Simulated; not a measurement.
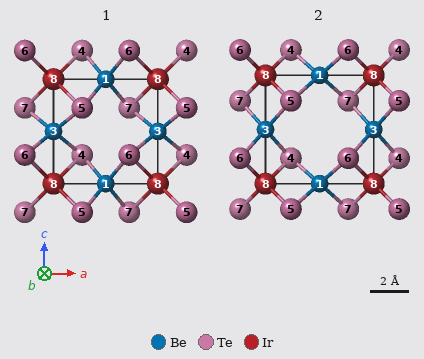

Two geometries of a crystal of Be₃Te₄Ir (built on the VCu3S4 type) (coarse preliminary run), drawn at one scale. One is the start of a relaxation, the other its converged end. Style: ball-and-stick. Shown: the cell of the calculation, along the b axis.

Computed with DFT PBE, scalar-relativistic, plane waves, PAW. Set-up: plane-wave cutoff 420 eV; k-point mesh 4 × 4 × 4; occupations gaussian; smearing width 0.1 eV; no spin polarisation; cell and atoms relaxed; force threshold 0.04 eV/Å; at most 70 steps.

Which geometry has the lower energy?

Structure 1 is the relaxed one. Case: VCu3S4 type (P-43m, No. 215). After 3 accepted moves (4 points after the start) the energy has fallen by 423 meV per atom. Largest force component: 3.4 eV/Å at the start, 0.014 eV/Å at the end. The pressure goes from 13.00 to −0.17 GPa. At 1 point the geometry stayed and the basis and grid were re-selected for the new cell (energy shift of 0.4 meV per atom at most each time). The largest moves relative to the cell, 0.38 Å, are those of Te atoms. Be and Ir stay in place. Cell: a = b = c 5.777 → 5.575 Å (−3.5 %). Volume −10.1 %. Some distances before and after: Te–Te 4.330 → 3.558 Å, Ir–Te 2.351 → 2.650 Å, Be–Te 2.456 → 2.502 Å. Among the angles between lasting bonds that change: Te–Be–Te 102.9° → 119.6°, Be–Te–Be 112.6° → 103.9°, Be–Te–Ir 73.8° → 65.4°. The space group stays P-43m (No. 215). The run took 88 s on 1 thread of Arm Neoverse N1, with other jobs on the host, peak memory 0.45 GiB.
